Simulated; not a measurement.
## What a change does: single-point calculation on GdZn

System: GdZn (Pm-3m, 2 atoms in the cell).
Method of run A: DFT revPBE+U, scalar-relativistic, plane waves, PAW, Ueff = 6 eV on Gd f, spin-polarised.

Text and figures count atoms from 1; the logs count them from 0 in places.

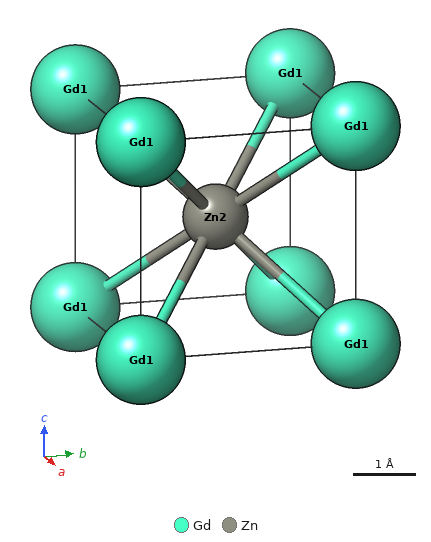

**Figure 1.** The structure as given in the input (ball-and-stick view of the cell of the calculation, seen slightly off an axis; atoms are numbered from 1 in the order of the input). Near neighbours in the crystal (not all of them lie inside the picture): Gd has 8 Zn at 3.14 Å; Zn has 8 Gd at 3.14 Å.

### Input, run A
```yaml
crystal:
  lattice:
    - [3.6275700357, 0.0, 0.0]
    - [0.0, 3.6275700357, 0.0]
    - [0.0, 0.0, 3.6275700357]
  atoms:
    - { symbol: Gd, position: [0.0, 0.0, 0.0], spin: 8.01 }
    - { symbol: Zn, position: [0.5, 0.5, 0.5] }
basis:
  ecutwfc: 420
  ecutrho_ratio: 4
kpoints:
  mp_grid: { grid: [8, 8, 8] }
hamiltonian:
  xc: revpbe
  hubbard:
    sites:
      - { species: Gd, l: f, u_eff: 6.0, starting_ns: start.occupation_matrices }
    ns_hold: { iters: 6 }
scf:
  occupations: { method: gaussian, width: 0.05 }
  lower_state_search: "off"
output:
  forces: true
  stress: true
  eigenvalues: true
  populations: true
  hubbard: { sites: [{ species: Gd, l: f }] }
magnetization:
  spin_polarized: true
```

Launched with:
```bash
dft run input.yaml --threads 4 --pin off --max-ram 6144MiB --backend cpu --events-out ev --progress --plain --runs-dir out
```

Hardware: 4 threads of Intel Xeon (Sapphire Rapids), 16 GiB of memory available, shared host.

### Output, shortened to warnings, some set-up lines, iterations and results (run A)
```
Basis set: ecut = 420 eV, 925 PW (Γ), exchange–correlation on 50×50×50 points (8 copies of the dense FFT grid, shifted against one another)
Symmetry: 48 space group operations
k-points: 35 of 512
Initial density: superposition of atomic densities (chi_scale 0.1, normalization cell)
[...]
SCF iter   1: F=—  HF=-12661.072596 eV  |F-HF|=—  |Δ(HF+E_count)|=         —  Δρ=2.24e-1 (↑1.75e-1 ↓2.24e-1)  dr2=1.60e0  dr2_m=1.72e1  M=8.125 μB ∫|m|=8.137 μB  β_m=1.00  …
SCF iter   2: F=—  HF=-12657.858507 eV  |F-HF|=—  |Δ(HF+E_count)|=    3.21e0  Δρ=3.33e-2 (↑9.62e-3 ↓3.33e-2)  dr2=4.91e-1  dr2_m=1.29e-1  M=7.941 μB ∫|m|=7.945 μB  β_m=0.30  …
SCF iter   3: F=—  HF=-12660.981640 eV  |F-HF|=—  |Δ(HF+E_count)|=    3.12e0  Δρ=1.74e-2 (↑1.18e-2 ↓1.74e-2)  dr2=5.78e-2  dr2_m=8.20e-2  M=7.930 μB ∫|m|=7.933 μB  β_m=0.30  …
SCF iter   4: F=—  HF=-12662.309054 eV  |F-HF|=—  |Δ(HF+E_count)|=    1.33e0  Δρ=1.03e-2 (↑1.03e-2 ↓1.00e-2)  dr2=1.24e-2  dr2_m=4.17e-2  M=7.908 μB ∫|m|=7.910 μB  β_m=0.30  …
SCF iter   5: F=—  HF=-12662.926428 eV  |F-HF|=—  |Δ(HF+E_count)|=   6.17e-1  Δρ=8.55e-3 (↑8.55e-3 ↓5.95e-3)  dr2=3.33e-3  dr2_m=2.23e-2  M=7.878 μB ∫|m|=7.881 μB  β_m=0.30  …
[... 5 lines ...]
SCF iter  11: F=—  HF=-12663.479689 eV  |F-HF|=—  |Δ(HF+E_count)|=   2.89e-4  Δρ=2.52e-4 (↑2.52e-4 ↓2.07e-4)  dr2=2.65e-5  dr2_m=1.87e-5  M=7.707 μB ∫|m|=7.712 μB  β_m=0.83  …
SCF iter  12: F=—  HF=-12663.479803 eV  |F-HF|=—  |Δ(HF+E_count)|=   1.14e-4  Δρ=1.29e-4 (↑1.29e-4 ↓1.21e-4)  dr2=1.74e-5  dr2_m=1.14e-7  M=7.691 μB ∫|m|=7.696 μB  β_m=0.64  …
SCF iter  13: F=—  HF=-12663.479794 eV  |F-HF|=—  |Δ(HF+E_count)|=   9.01e-6  Δρ=2.41e-5 (↑2.17e-5 ↓2.41e-5)  dr2=3.85e-7  dr2_m=1.02e-7  M=7.690 μB ∫|m|=7.695 μB  β_m=0.82  …
SCF iter  14: F=-12663.479794 eV  HF=-12663.479794 eV  |F-HF|=2.78e-8  |Δ(HF+E_count)|=   2.74e-7  Δρ=8.77e-6 (↑8.77e-6 ↓6.60e-6)  dr2=5.65e-8  dr2_m=1.69e-8  M=7.691 μB …
SCF 1 converged in 14 iterations: F = -12663.479794 eV  dr2 = 5.65e-8
SCF converged after 14 iterations
Magnetization: 7.6911 μB (18.8456 up, 11.1544 down)
Absolute magnetization: 7.6976 μB (∫|ρ↑−ρ↓|, with the PAW one-centre terms)
Spin contamination: 0.0134 ħ² per cell (⟨S²⟩ above its minimum at these occupations)
Per-site moments (μB) at R_I (Å): [(7.283698159370307, 1.2958967195309121), (0.04943179677108164, 1.2958967195309121)]
Free energy (F): -12663.479794 eV
Harris-Foulkes:  -12663.479794 eV  (|F-HF|=2.78e-8)
Internal energy: -12663.477683 eV  (E = F + TS)
E sigma→0 (E₀):  -12663.478739 eV
Entropy (-TS):   -0.002111 eV (-1.056 meV/atom)
Fermi energy:    11.914946 eV
--- Per-component energies (eV) ---
  E_band       = 2.021319
  E_kinetic    = 535.662563
  E_local      = -3619.013847  (includes V_loc(G=0)·N_el)
  E_nonlocal   = 892.748057
  E_hartree    = 1504.651181
  E_xc         = -372.714022
  E_vxc        = -306.487103  (∫ρ·V_xc dr)
  E_hubbard    = 0.043319  (on-site DFT+U / exact-exchange correction)
  E_vhub       = -20.939471  (the Hubbard potential's part of the band-sum identity)
  E_paw        = -8281.650522  (= ΣΔE_a)
  E_vpaw       = -489.250906  (= ΣTr[D̂ρ^β])
  E_aug_tail   = -0.000336  (compensation charges beyond the density's cutoff)
  E_ewald      = -3323.051608
  E_core_change = -0.152468  (= ΣΔE_core)
  E_smearing   = -0.002111  (= −TS)
  E_closure    = 0.000000  (closes the sum)
  Σ components = -12663.479794   (vs F -12663.479794, Δ=0.00e0)
--- Specified on-site occupations, and those of the state reported ---
  electrons in the specified blocks: 7.0088 specified, 7.0087 found
  site 0 (l=f) ↓: largest change of an orbital's occupation 0.0000; electrons 0.0117 specified, 0.0116 found; spectral distance 0.0001
  site 0 (l=f) ↑: largest change of an orbital's occupation 0.0000; electrons 6.9971 specified, 6.9971 found; spectral distance 0.0000
--- Forces (eV/Å), atoms counted from 1 ---
  atom   1  Gd    -0.00000000     0.00000000    -0.00000000
  atom   2  Zn     0.00000000     0.00000000    -0.00000000
  max |Σ_I F_I| component: 1.56e-29 eV/Å
--- Stress (GPa, compression-positive) ---
        0.738212       0.000000       0.000000
        0.000000       0.738212       0.000000
       -0.000000       0.000000       0.738212
  P = ⅓ Tr σ = 0.7382 GPa (7.382 kbar)
Occupation matrices written to [file]
--- Löwdin populations: 2 sites ---
  site symbol       q [e]    m [muB]
     0     Gd     18.6156     7.6365
     1     Zn     11.0347    -0.0273
  spilling = 0.011655 (of n_electrons = 30.000000)
--- Occupation matrices: 1 shell (run DFT+U table (all-electron-ortho-atomic); ε = 1.03e-4) ---
  Gd0 f_4F: site group Oh (m-3m)
[...]
```

For run B the input was changed thus:
```diff
-    - [3.6275700357, 0.0, 0.0]
-    - [0.0, 3.6275700357, 0.0]
-    - [0.0, 0.0, 3.6275700357]
+    - [3.6296511719, 0.0, 0.0]
+    - [0.0, 3.6296511719, 0.0]
+    - [0.0, 0.0, 3.6296511719]
+  dispersion: d4
```

How does run B compare with run A?

The total energies belong to different models, so their difference says nothing on which is more stable or more accurate. The pressure goes from 0.74 to −2.14 GPa. The volume per atom goes from 23.87 to 23.91 Å³. The number of SCF iterations is the same.

### Output, shortened to warnings, some set-up lines, iterations and results (run B)
```
Basis set: ecut = 420 eV, 925 PW (Γ), exchange–correlation on 50×50×50 points (8 copies of the dense FFT grid, shifted against one another)
Symmetry: 48 space group operations
k-points: 35 of 512
Initial density: superposition of atomic densities (chi_scale 0.1, normalization cell)
[...]
SCF iter   1: F=—  HF=-12661.942458 eV  |F-HF|=—  |Δ(HF+E_count)|=         —  Δρ=2.23e-1 (↑1.74e-1 ↓2.23e-1)  dr2=1.60e0  dr2_m=1.72e1  M=8.125 μB ∫|m|=8.137 μB  β_m=1.00  …
SCF iter   2: F=—  HF=-12658.728769 eV  |F-HF|=—  |Δ(HF+E_count)|=    3.21e0  Δρ=3.32e-2 (↑9.61e-3 ↓3.32e-2)  dr2=4.90e-1  dr2_m=1.28e-1  M=7.941 μB ∫|m|=7.945 μB  β_m=0.30  …
SCF iter   3: F=—  HF=-12661.852350 eV  |F-HF|=—  |Δ(HF+E_count)|=    3.12e0  Δρ=1.73e-2 (↑1.17e-2 ↓1.73e-2)  dr2=5.77e-2  dr2_m=8.20e-2  M=7.931 μB ∫|m|=7.934 μB  β_m=0.30  …
SCF iter   4: F=—  HF=-12663.179932 eV  |F-HF|=—  |Δ(HF+E_count)|=    1.33e0  Δρ=1.03e-2 (↑1.03e-2 ↓1.00e-2)  dr2=1.25e-2  dr2_m=4.17e-2  M=7.909 μB ∫|m|=7.911 μB  β_m=0.30  …
SCF iter   5: F=—  HF=-12663.797349 eV  |F-HF|=—  |Δ(HF+E_count)|=   6.17e-1  Δρ=8.53e-3 (↑8.53e-3 ↓5.95e-3)  dr2=3.33e-3  dr2_m=2.23e-2  M=7.880 μB ∫|m|=7.882 μB  β_m=0.30  …
[... 5 lines ...]
SCF iter  11: F=—  HF=-12664.350676 eV  |F-HF|=—  |Δ(HF+E_count)|=   2.92e-4  Δρ=2.53e-4 (↑2.53e-4 ↓2.08e-4)  dr2=2.66e-5  dr2_m=1.91e-5  M=7.707 μB ∫|m|=7.712 μB  β_m=0.83  …
SCF iter  12: F=—  HF=-12664.350792 eV  |F-HF|=—  |Δ(HF+E_count)|=   1.16e-4  Δρ=1.29e-4 (↑1.29e-4 ↓1.21e-4)  dr2=1.74e-5  dr2_m=1.08e-7  M=7.691 μB ∫|m|=7.696 μB  β_m=0.64  …
SCF iter  13: F=—  HF=-12664.350783 eV  |F-HF|=—  |Δ(HF+E_count)|=   9.13e-6  Δρ=2.47e-5 (↑2.22e-5 ↓2.47e-5)  dr2=3.86e-7  dr2_m=1.14e-7  M=7.690 μB ∫|m|=7.695 μB  β_m=0.82  …
SCF iter  14: F=-12664.350784 eV  HF=-12664.350784 eV  |F-HF|=2.97e-8  |Δ(HF+E_count)|=   3.06e-7  Δρ=9.01e-6 (↑9.01e-6 ↓6.79e-6)  dr2=5.88e-8  dr2_m=1.80e-8  M=7.691 μB …
SCF 1 converged in 14 iterations: F = -12664.350784 eV  dr2 = 5.88e-8
SCF converged after 14 iterations
Magnetization: 7.6908 μB (18.8454 up, 11.1546 down)
Absolute magnetization: 7.6973 μB (∫|ρ↑−ρ↓|, with the PAW one-centre terms)
Spin contamination: 0.0134 ħ² per cell (⟨S²⟩ above its minimum at these occupations)
Per-site moments (μB) at R_I (Å): [(7.283842624161153, 1.2966401752183103), (0.049315340346828614, 1.2966401752183103)]
Free energy (F): -12664.350784 eV
Harris-Foulkes:  -12664.350784 eV  (|F-HF|=2.97e-8)
Internal energy: -12664.348673 eV  (E = F + TS)
E sigma→0 (E₀):  -12664.349728 eV
Entropy (-TS):   -0.002111 eV (-1.056 meV/atom)
Fermi energy:    11.890650 eV
--- Per-component energies (eV) ---
  E_band       = 1.259013
  E_kinetic    = 535.601837
  E_local      = -3622.035346  (includes V_loc(G=0)·N_el)
  E_nonlocal   = 892.769204
  E_hartree    = 1505.795429
  E_xc         = -372.683881
  E_vxc        = -306.445737  (∫ρ·V_xc dr)
  E_hubbard    = 0.043182  (on-site DFT+U / exact-exchange correction)
  E_vhub       = -20.939682  (the Hubbard potential's part of the band-sum identity)
  E_paw        = -8281.669382  (= ΣΔE_a)
  E_vpaw       = -489.281812  (= ΣTr[D̂ρ^β])
  E_aug_tail   = -0.000351  (compensation charges beyond the density's cutoff)
  E_ewald      = -3321.146267
  E_disp       = -0.870629  (pairwise vdW)
  E_core_change = -0.152468  (= ΣΔE_core)
  E_smearing   = -0.002111  (= −TS)
  E_closure    = 0.000000  (closes the sum)
  Σ components = -12664.350784   (vs F -12664.350784, Δ=0.00e0)
--- Specified on-site occupations, and those of the state reported ---
  electrons in the specified blocks: 7.0089 specified, 7.0087 found
  site 0 (l=f) ↓: largest change of an orbital's occupation 0.0001; electrons 0.0119 specified, 0.0115 found; spectral distance 0.0002
  site 0 (l=f) ↑: largest change of an orbital's occupation 0.0000; electrons 6.9970 specified, 6.9971 found; spectral distance 0.0001
--- Forces (eV/Å), atoms counted from 1 ---
  atom   1  Gd    -0.00000000     0.00000000    -0.00000000
  atom   2  Zn     0.00000000     0.00000000    -0.00000000
  max |Σ_I F_I| component: 3.15e-29 eV/Å
--- Stress (GPa, compression-positive) ---
       -2.144592       0.000000       0.000000
        0.000000      -2.144592       0.000000
        0.000000       0.000000      -2.144592
  P = ⅓ Tr σ = -2.1446 GPa (-21.446 kbar)
Occupation matrices written to [file]
--- Löwdin populations: 2 sites ---
  site symbol       q [e]    m [muB]
     0     Gd     18.6138     7.6361
     1     Zn     11.0358    -0.0274
  spilling = 0.011679 (of n_electrons = 30.000000)
--- Occupation matrices: 1 shell (run DFT+U table (all-electron-ortho-atomic); ε = 1.07e-4) ---
  Gd0 f_4F: site group Oh (m-3m)
[...]
```

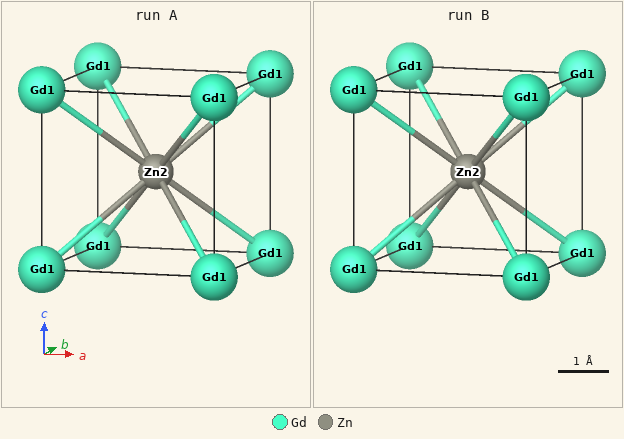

**Figure 2.** The two input geometries at one scale (ball-and-stick view of the cell of the calculation, seen slightly off an axis). The atoms keep their places relative to the cell (all moves are under 0.005 Å). The drawn cell changes as follows: a = b = c 3.628 → 3.630 Å (+0.1 %); the volume changes by +0.2 %.

### The two runs side by side

| quantity | run A | run B |
| --- | --- | --- |
| outcome | converged | converged |
| free energy per atom (eV) | −6331.7399 | −6332.1754 |
| energy per atom, smearing taken to zero (eV) | −6331.7394 | −6332.1749 |
| gap on the mesh (eV) | 0.00 | 0.00 |
| net moment of the cell (μB) | 7.69 | 7.69 |
| absolute moment of the cell (μB) | 7.70 | 7.70 |
| pressure (GPa) | 0.74 | −2.14 |
| volume per atom (Å³) | 23.87 | 23.91 |
| largest force (eV/Å) | 0.000 | 0.000 |
| SCF iterations | 14 | 14 |
| irreducible k-points | 35 | 35 |
| plane waves at Γ | 925 | 925 |
| wall time (shared host) | 2.2 s | 2.2 s |

For both runs: DFT+U on an f shell has many self-consistent states, and spin–orbit coupling is left out here.
